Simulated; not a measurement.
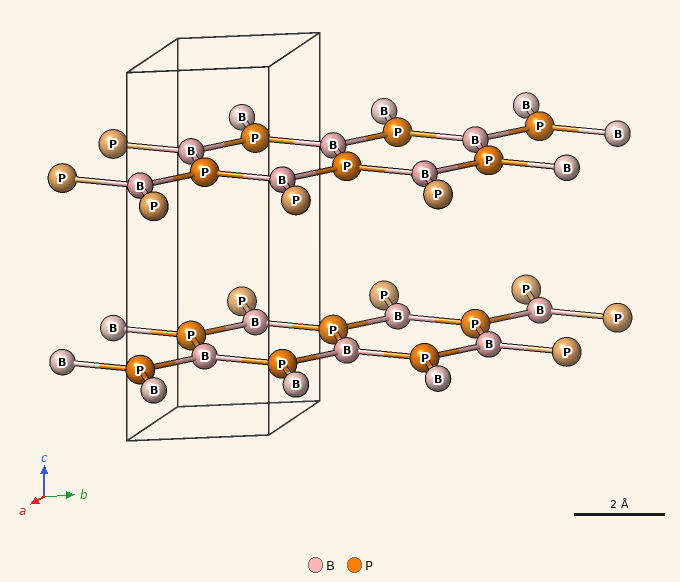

Fig. 1: The input geometry (ball-and-stick view of the cell of the calculation, repeated 2 × 3 × 1, seen slightly off an axis; neighbours outside the cell are drawn fainter). Near neighbours in the crystal (not all of them lie inside the picture): B has 3 P at 1.85 Å; P has 3 B at 1.85 Å.

## Run report: BP, Wannier-function calculation

- system: BP (4 atoms in the cell)
- method: DFT, PBE, plane waves, PAW, no spin polarisation

The structure was built on a prototype by a generator. The geometry comes from this level: r2SCAN. It belongs to a series of runs on one base structure; here: one more shell.

The input
```yaml
crystal:
  lattice:
    - [3.2039354154, 0.0, 0.0]
    - [-1.6019677077, 2.7746894618, 0.0]
    - [0.0, 0.0, 8.466623591]
  atoms:
    - { symbol: B, position: [0.3333333333, 0.6666666667, 0.25] }
    - { symbol: B, position: [0.6666666667, 0.3333333333, 0.75] }
    - { symbol: P, position: [0.6666666667, 0.3333333333, 0.25] }
    - { symbol: P, position: [0.3333333333, 0.6666666667, 0.75] }
kpoints:
  mp_grid: { grid: [9, 9, 2] }
  band_path:
    path:
      - [[0.0, 0.0, 0.0], [0.5, 2.940260532947e-17, -2.863514705717e-33], [0.3333333333333, 0.3333333333333, -1.928019668741e-33], [0.0, 0.0, 0.0], [-1.354695547579e-50, 2.291784084569e-50, 0.5], [0.5, 2.940260532947e-17, 0.5], [0.3333333333333, 0.3333333333333, 0.5], [-1.354695547579e-50, 2.291784084569e-50, 0.5]]
      - [[0.5, 2.940260532947e-17, 0.5], [0.5, 2.940260532947e-17, -2.863514705717e-33]]
      - [[0.3333333333333, 0.3333333333333, 0.5], [0.3333333333333, 0.3333333333333, -1.928019668741e-33]]
    npoints: 10
hamiltonian:
  xc: pbe
scf:
  occupations: { method: fixed }
  n_extra_bands: 6
output:
  forces: false
  stress: false
  eigenvalues: true
  wannier:
    kmesh: [6, 6, 2]
    projections: [{ species: P, l: p, shell: 3 }]
    minimise: true
    write_hr: true
    conv_tol: 1.0e-08
    max_iter: 1000
  write_density: true
  write_potential: true
  elf: true
  volumetric_format: npy
```

File wannier.win
```
! dft wannier90 interface
! projections by site (counted from 0) and shell: 2 3P, 3 3P
! states of the run's bands (counted from 1): 3-8
! their least projectability: 0.4743
num_bands = 6
num_wann  = 6
num_iter  = 2000
conv_tol = 1e-8
conv_window = 5
guiding_centres = true
write_hr = true

begin unit_cell_cart
Ang
        3.203935415387848                      0.0                      0.0
       -1.601967707693924        2.774689461810524                      0.0
                      0.0                      0.0              8.466623591
end unit_cell_cart

begin atoms_frac
B         0.3333333333333333       0.6666666666666666                     0.25
B         0.6666666666666666       0.3333333333333333                     0.75
P         0.6666666666666666       0.3333333333333333                     0.25
P         0.3333333333333333       0.6666666666666666                     0.75
end atoms_frac

mp_grid = 6 6 2
```

Machine: 4 threads of Arm Neoverse N1, 60 GiB of memory available, shared host.

Command:
```bash
dft run input.yaml --threads 4 --pin off --max-ram 3686MiB --backend cpu --events-out ev --progress --plain --runs-dir out
```

Log
```
scf.n_extra_bands = 6 over 8 filled bands (N_el = 16.0): the run solves 14 bands
Engine: dft, aarch64-unknown-linux-gnu
Pseudopotentials: kind: paw
Pseudopotential: B, paw, valence charge 3, recommended cutoff 420 eV (normal), B.paw
Pseudopotential: P, paw, valence charge 5, recommended cutoff 420 eV (normal), P.paw
Functional definition: PBE
  parameter kappa = 0.804
  parameter beta = 0.06672455060314922
  exchange = pbe_x(kappa = kappa, mu = beta*pi^2/3)
  correlation = pbe_c(beta = beta)
Crystal: 4 atoms, lattice volume = 75.268 Å³
Basis set: ecut = 420 eV, 1481 PW (Γ)
Bands: 14, of which v1, the nominal top of the filled ones, is band 8 counted from 1 (7 counted from 0)
Symmetry: 24 space group operations
Space group: P63/mmc (ITA 194), of the structure as read, at distance tolerance 4.2e-5 Å
k-points: 24 of 162
Non-local potential: B, projectors of the file, l = 0: 2, l = 1: 2, l = 2: 1
Non-local potential: P, projectors of the file, l = 0: 2, l = 1: 2, l = 2: 2
PAW form: soft (Blöchl's): semilocal exchange-correlation on the pseudo side does not see the compensation charge
PAW one-centre angular grid: B, 110 points (default); XC on 64 Gauss nodes
PAW one-centre angular grid: P, 110 points (default); XC on 64 Gauss nodes
Initial density: superposition of atomic densities (neutral atoms: chi_scale 0, normalization atom), corrected by the library's trained network
Initial wavefunctions: pseudopotential atomic-orbital guess
Functional: x = pbe(κ = 0.804, μ = 0.2195149727645171), c = pbe(β = 0.06672455060314922)
SCF iter   1: F=—  HF=-1823.351015 eV  |F-HF|=—  |Δ(HF+E_count)|=         —  Δρ=2.36e-3  dr2=3.94e-3  ethr=1.77e-3  ⟨swp⟩=5.5  Hψ=1941  notcnv=0  defer=78
preconditioner: auto → none  [insulator: Δε(μ)=0.828 eV  Ē_g=10.843 eV  n_scr=4 (ndim 8)  ℏωp=17.1 eV  f_vac=0.037  ε∞_Penn≈3.5]
SCF iter   2: F=—  HF=-1823.350977 eV  |F-HF|=—  |Δ(HF+E_count)|=   3.80e-5  Δρ=7.78e-4  dr2=2.13e-4  ethr=2.46e-5  ⟨swp⟩=2.8  Hψ=789  notcnv=0  defer=94
SCF iter   3: F=—  HF=-1823.351246 eV  |F-HF|=—  |Δ(HF+E_count)|=   2.70e-4  Δρ=4.08e-4  dr2=5.24e-5  ethr=1.33e-6  ⟨swp⟩=2.7  Hψ=512  notcnv=0  defer=94
SCF iter   4: F=—  HF=-1823.351359 eV  |F-HF|=—  |Δ(HF+E_count)|=   1.13e-4  Δρ=4.72e-5  dr2=2.37e-6  ethr=3.27e-7  ⟨swp⟩=2.1  Hψ=494  notcnv=0  defer=92
iter 5 did not close the SCF: its close was put off for the readings that it lacked (scf_convergence_deferred on its scf_iter line)
SCF iter   5: F=-1823.351359 eV  HF=-1823.351359 eV  |F-HF|=3.27e-8  |Δ(HF+E_count)|=   5.16e-7  Δρ=6.43e-6  dr2=2.67e-8  ethr=1.48e-8  ⟨swp⟩=2.8  Hψ=499  notcnv=0  defer=91
SCF iter   6: F=-1823.351359 eV  HF=-1823.351359 eV  |F-HF|=4.68e-9  |Δ(HF+E_count)|=   4.38e-8  Δρ=2.64e-6  dr2=7.05e-9  ethr=1.67e-10  ⟨swp⟩=8.4  Hψ=2210  notcnv=0
SCF 1 converged in 6 iterations: F = -1823.351359 eV  dr2 = 7.05e-9
  greatest PAW one-centre occupation: 0.776 electrons in one spin orbital (limit 2), on the P atom at site 3 (counted from 0), in its partial waves of l = 0
NSCF: frozen V_eff on 93 k-points
NSCF: frozen V_eff on 18 k-points
the Wannier pass solved 18 of the 72 points of its mesh, and has the states at the others by symmetry: states obtained by the crystal's operations at points that were solved too leave a residual of 1.87e-13 eV (read by the count's bands and the next), within 8.33e-6 eV
SCF converged after 6 iterations
Free energy (F): -1823.351359 eV
Harris-Foulkes:  -1823.351359 eV  (|F-HF|=4.68e-9)
Internal energy: -1823.351359 eV  (E = F + TS)
E sigma→0 (E₀):  -1823.351359 eV
Fermi energy:    3.626404 eV
--- Per-component energies (eV) ---
  E_band       = -38.326806
  E_kinetic    = 237.769582
  E_local      = -405.652473  (includes V_loc(G=0)·N_el)
  E_nonlocal   = 92.046863
  E_hartree    = 127.241550
  E_xc         = -186.352937
  E_vxc        = -196.290687  (∫ρ·V_xc dr)
  E_paw        = -1296.227738  (= ΣΔE_a)
  E_vpaw       = -20.682743  (= ΣTr[D̂ρ^β])
  E_aug_tail   = 0.000001  (compensation charges beyond the density's cutoff)
  E_ewald      = -392.176207
  E_smearing   = -0.000000  (= −TS)
  E_closure    = 0.000000  (closes the sum)
  Σ components = -1823.351359   (vs F -1823.351359, Δ=0.00e0)
--- Band table (eV; the first three rows and the last of 24) ---
  k-point 0: bands = ["-10.1473", "-10.0219", "-1.1012", "0.0978", "1.9714", "1.9714", "2.0005", "2.0005", "7.0278", "8.2829", "8.2829", "8.3501", "8.3501", "9.1581"]
  k-point 1: bands = ["-10.0858", "-10.0858", "-0.5662", "-0.5662", "1.9859", "1.9859", "1.9859", "1.9859", "8.3162", "8.3162", "8.3162", "8.3162", "8.6368", "8.6368"]
  k-point 2: bands = ["-9.9582", "-9.8343", "-0.8924", "0.2965", "1.0585", "1.1023", "1.6234", "1.6560", "7.2234", "7.9590", "8.0506", "9.0313", "9.0951", "10.0574"]
  k-point 23: bands = ["-6.6267", "-6.6267", "-4.2910", "-4.2910", "-2.6588", "-2.6588", "3.6264", "3.6264", "4.4921", "4.4921", "9.8717", "9.8717", "11.0741", "11.0741"]
Wannier search: line search 1 of at most 1000: gauge-dependent spread (as the search counts it) 1.8948036 Å², largest recent change 4.8e-1 Å² and fall left 4.1e-3 Å² against conv_tol 1.0e-8 Å², 0 stops escaped
```

File rho_z.tsv
```
# z_ang	rho[e/angstrom^3]
# format = dft-planar-average/11
# lattice	3.203935415	0.000000000	0.000000000
# lattice	-1.601967708	2.774689462	0.000000000
# lattice	0.000000000	0.000000000	8.466623591
# sites	4
# site	5	0.000000000	1.849792975	2.116655898
# site	5	1.601967708	0.924896487	6.349967693
# site	15	1.601967708	0.924896487	2.116655898
# site	15	0.000000000	1.849792975	6.349967693
0.000000	1.300099e-2
0.141110	1.415071e-2
0.282221	1.782116e-2
0.423331	2.465862e-2
0.564442	3.578661e-2
0.705552	5.285849e-2
0.846662	7.816230e-2
0.987773	1.145041e-1
1.128883	1.647399e-1
1.269994	2.300856e-1
1.411104	3.072563e-1
1.552214	3.866113e-1
1.693325	4.549245e-1
1.834435	5.028363e-1
1.975546	5.291191e-1
2.116656	5.372105e-1
2.257766	5.291191e-1
2.398877	5.028363e-1
2.539987	4.549245e-1
2.681097	3.866113e-1
2.822208	3.072563e-1
2.963318	2.300856e-1
3.104429	1.647399e-1
3.245539	1.145041e-1
3.386649	7.816230e-2
3.527760	5.285849e-2
3.668870	3.578661e-2
3.809981	2.465862e-2
3.951091	1.782116e-2
4.092201	1.415071e-2
4.233312	1.300099e-2
4.374422	1.415071e-2
4.515533	1.782116e-2
4.656643	2.465862e-2
4.797753	3.578661e-2
4.938864	5.285849e-2
5.079974	7.816230e-2
5.221085	1.145041e-1
5.362195	1.647399e-1
5.503305	2.300856e-1
5.644416	3.072563e-1
5.785526	3.866113e-1
5.926637	4.549245e-1
6.067747	5.028363e-1
6.208857	5.291191e-1
6.349968	5.372105e-1
6.491078	5.291191e-1
6.632188	5.028363e-1
6.773299	4.549245e-1
6.914409	3.866113e-1
7.055520	3.072563e-1
7.196630	2.300856e-1
7.337740	1.647399e-1
7.478851	1.145041e-1
7.619961	7.816230e-2
7.761072	5.285849e-2
7.902182	3.578661e-2
8.043292	2.465862e-2
8.184403	1.782116e-2
8.325513	1.415071e-2
```

File v_z.tsv
```
# z_ang	v_es[eV]	v_tot[eV]
# format = dft-planar-average/11
# xc	pbe
# density_cutoff_ev	1680
# datasets	B=:simpson_from_first_knot:soft	P=:simpson_from_first_knot:soft
# lattice	3.203935415	0.000000000	0.000000000
# lattice	-1.601967708	2.774689462	0.000000000
# lattice	0.000000000	0.000000000	8.466623591
# sites	4
# site	5	0.000000000	1.849792975	2.116655898
# site	5	1.601967708	0.924896487	6.349967693
# site	15	1.601967708	0.924896487	2.116655898
# site	15	0.000000000	1.849792975	6.349967693
0.000000	8.515192e0	4.813650e0
0.141110	8.491658e0	5.139364e0
0.282221	8.415921e0	4.721101e0
0.423331	8.275511e0	3.774924e0
0.564442	8.044463e0	2.934137e0
0.705552	7.683234e0	1.783259e0
0.846662	7.128533e0	3.884723e-1
0.987773	6.289309e0	-1.416393e0
1.128883	5.038858e0	-3.659096e0
1.269994	3.191294e0	-6.529783e0
1.411104	3.285176e-1	-1.033221e1
1.552214	-3.803387e0	-1.530631e1
1.693325	-8.611812e0	-2.086072e1
1.834435	-1.294591e1	-2.592872e1
1.975546	-1.584576e1	-2.936755e1
2.116656	-1.685021e1	-3.057017e1
2.257766	-1.584576e1	-2.936755e1
2.398877	-1.294591e1	-2.592872e1
2.539987	-8.611812e0	-2.086072e1
2.681097	-3.803387e0	-1.530631e1
2.822208	3.285176e-1	-1.033221e1
2.963318	3.191294e0	-6.529783e0
3.104429	5.038858e0	-3.659096e0
3.245539	6.289309e0	-1.416393e0
3.386649	7.128533e0	3.884723e-1
3.527760	7.683234e0	1.783259e0
3.668870	8.044463e0	2.934137e0
3.809981	8.275511e0	3.774924e0
3.951091	8.415921e0	4.721101e0
4.092201	8.491658e0	5.139364e0
4.233312	8.515192e0	4.813650e0
4.374422	8.491658e0	5.139364e0
4.515533	8.415921e0	4.721101e0
4.656643	8.275511e0	3.774924e0
4.797753	8.044463e0	2.934137e0
4.938864	7.683234e0	1.783259e0
5.079974	7.128533e0	3.884723e-1
5.221085	6.289309e0	-1.416393e0
5.362195	5.038858e0	-3.659096e0
5.503305	3.191294e0	-6.529783e0
5.644416	3.285176e-1	-1.033221e1
5.785526	-3.803387e0	-1.530631e1
5.926637	-8.611812e0	-2.086072e1
6.067747	-1.294591e1	-2.592872e1
6.208857	-1.584576e1	-2.936755e1
6.349968	-1.685021e1	-3.057017e1
6.491078	-1.584576e1	-2.936755e1
6.632188	-1.294591e1	-2.592872e1
6.773299	-8.611812e0	-2.086072e1
6.914409	-3.803387e0	-1.530631e1
7.055520	3.285176e-1	-1.033221e1
7.196630	3.191294e0	-6.529783e0
7.337740	5.038858e0	-3.659096e0
7.478851	6.289309e0	-1.416393e0
7.619961	7.128533e0	3.884723e-1
7.761072	7.683234e0	1.783259e0
7.902182	8.044463e0	2.934137e0
8.043292	8.275511e0	3.774924e0
8.184403	8.415921e0	4.721101e0
8.325513	8.491658e0	5.139364e0
```

File wannier.spreads.toml
```
omega_i_ang2 = 13.654797500681774
omega_d_ang2 = 0.8357428465932548
omega_od_ang2 = 1.0476049327460104
omega_total_ang2 = 15.53814528002104
least_projectability = 0.4743081044178199
b_vectors_match_mmn = true
n_iter = 9
converged = true
rejected_fitted_steps = 0

[[wannier]]
r = [1.6019677077266716, 0.5186076493873366, 2.1166558977518184]
spread = 2.2844828477917476

[[wannier]]
r = [0.00000000006926785094011018, 2.2560818125577504, 6.349967693243895]
spread = 2.284482847983746

[[wannier]]
r = [1.601967707724518, 1.3143193251656398, 2.116655897746253]
spread = 2.291209788702284

[[wannier]]
r = [-0.00000000004081878089113363, 1.4603701368017037, 6.3499676932940705]
spread = 2.2912097888030587

[[wannier]]
r = [1.6019677076704173, 0.924894192754353, 2.116655897674848]
spread = 3.1933800033533695

[[wannier]]
r = [-0.00000000001847934168569095, 1.849795268951728, 6.349967692894981]
spread = 3.1933800033868778

[[curvature_check]]
after_line_search = 9
omega_tilde_before_ang2 = 1.8833477793392652
krylov_steps = 35
lowest_ritz_value_ang2 = 0.006290423671562091
residual_ang2 = 3.711839980486303e-11
settled = true
outcome = "no-negative-curvature"
```

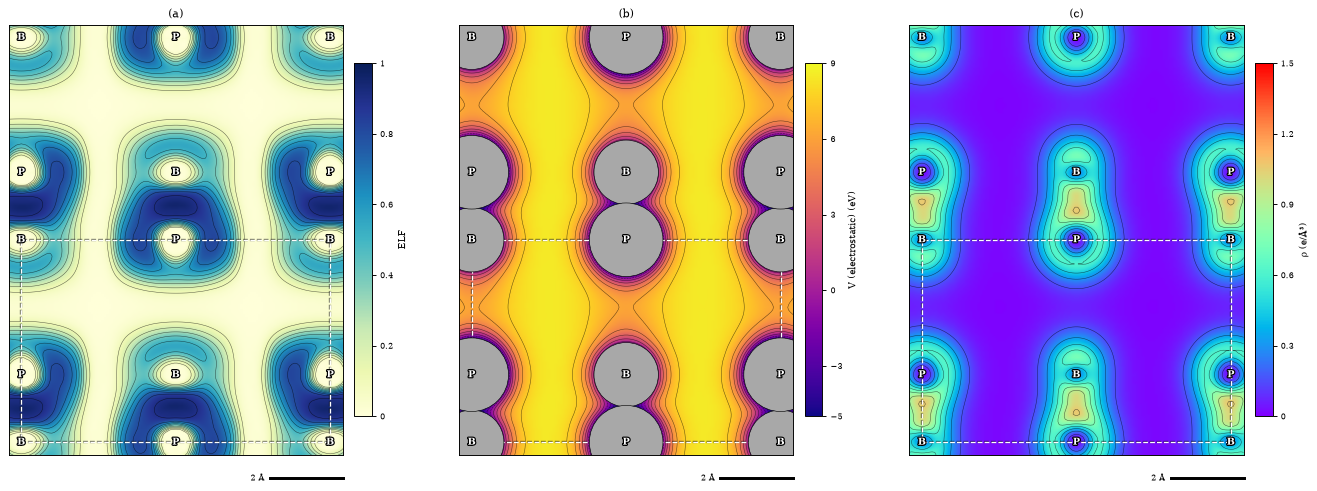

Fig. 2: (a) ELF; (b) electrostatic potential (local pseudopotential plus Hartree) felt by an electron; (c) valence electron density on the (110) plane of the conventional cell. Grey discs, where drawn, cover atomic cores. The plane passes through B and P nuclei. B–P (1.85 Å): ρ at the midpoint is about 1 e/Å³; the ELF peaks at about 0.95 between the atoms (a covalent bond). Away from the nuclei the density in this plane falls to 0.006 e/Å³ at its lowest. Outside the cores the potential energy rises away from the atoms and is highest about 2.2 Å from the nearest atoms; outside the discs it spans about 13 eV, and its zero is arbitrary. The fields are those of the smooth PAW valence density.

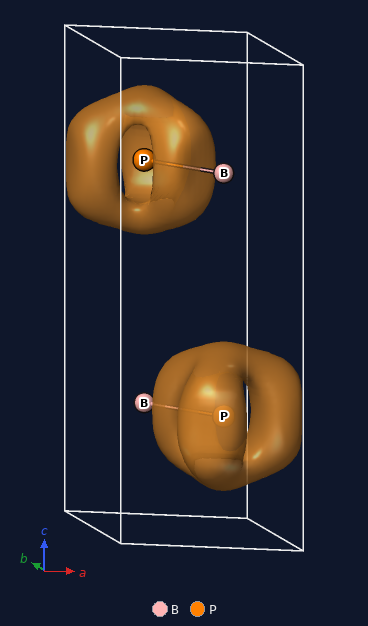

Fig. 3: Isosurface of the electron localisation function at 0.75 (orange), seen slightly off an axis. Core shells and regions of very low density are left out. Sticks mark near contacts. The outline is the cell set on symmetry axes. Profiles from the grid: B–P (1.85 Å): the ELF peaks at about 0.95 between the atoms, which marks localised, shared-pair bonding.

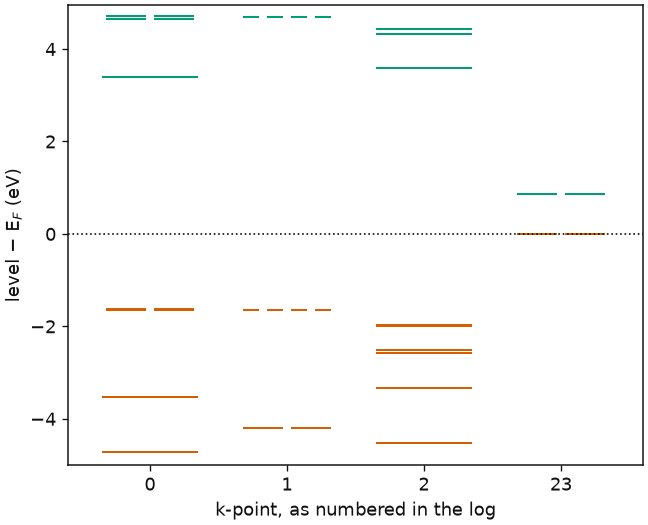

Fig. 4: Kohn–Sham levels near the Fermi level (dotted) at the few k-points that the log prints; levels within 0.02 eV of each other stand side by side. Among these points the highest filled and lowest empty levels are 0.87 eV apart, which is the gap on the mesh.

Results in brief

```csv
quantity,value
outcome,converged
space group (tolerance 0.01 Å),P6₃/mmc (194)
electrons treated,16
free energy,−1823.3514 eV
total spread of the Wannier functions,15.538 Å²
Fermi energy,3.626 eV
gap on the k-point mesh,0.87 eV
wall time,2.8 s (CPU time 8.6 s)
peak memory,0.38 GiB
```

Notes

Settings noted for this run: one more shell.
